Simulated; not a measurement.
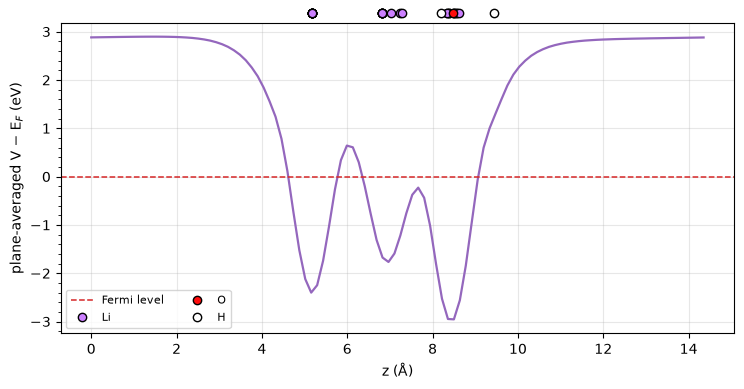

The picture shows: Li27H2O (slab). Plane average of the electrostatic potential (local pseudopotential plus Hartree) felt by an electron across the slab. Circles mark the heights of the atoms.

Computed without spin polarisation.

Computed with DFT PBE-D3(BJ), scalar-relativistic, plane waves, PAW.

In a PAW calculation such maps are meaningful between the atoms, not at the nuclei.

```
CELL_PARAMETERS angstrom
10.47000 0.00000 0.00000
0.00000 10.47000 0.00000
0.00000 0.00000 14.49000
ATOMIC_POSITIONS crystal
Li 0.00000 0.00000 0.06901
Li 0.33333 0.00000 0.06901
Li 0.66667 0.00000 0.06901
Li 0.00000 0.33333 0.06901
Li 0.33333 0.33333 0.06901
Li 0.66667 0.33333 0.06901
Li 0.00000 0.66667 0.06901
Li 0.33333 0.66667 0.06901
Li 0.66667 0.66667 0.06901
Li 0.16666 0.19514 0.21013
Li 0.50851 0.16899 0.18161
Li 0.82483 0.16900 0.18161
Li 0.16665 0.50128 0.21475
Li 0.51060 0.50666 0.18221
Li 0.82275 0.50666 0.18222
Li 0.16668 0.80769 0.19640
Li 0.50837 0.82828 0.18155
Li 0.82497 0.82828 0.18156
Li 0.98340 0.99588 0.28951
Li 0.34993 0.99588 0.28951
Li 0.66667 0.99770 0.30239
Li 0.98425 0.34007 0.28749
Li 0.34906 0.34009 0.28745
Li 0.66666 0.33790 0.30202
Li 0.99211 0.67560 0.29881
Li 0.34124 0.67558 0.29880
Li 0.66665 0.66775 0.30589
O 0.16666 0.34508 0.29596
H 0.16668 0.66199 0.27765
H 0.16669 0.34026 0.36324
```

> How far below the vacuum level is the Fermi level?

The potential is flat in the vacuum, 2.9 eV above the Fermi level; this is the work function, the same on both faces.

> How thick is the slab, and how wide the vacuum?

The outermost nuclei are 4.3 Å apart, in 4 atomic planes; the rest of the cell's height, 10.2 Å, is vacuum.

Time and hardware: the PBE-D3(BJ) relaxation behind this (30 atoms in its input) took 2.4 min of wall time on 4 threads of AMD EPYC 7R13 (Zen 3), with a peak memory of 2.7 GiB. Launch command: `dft run input.yaml --threads 4 --pin off --max-ram 10240MiB --backend cpu --events-out ev --progress --plain --runs-dir out`. The host was shared, and the program was a development build.
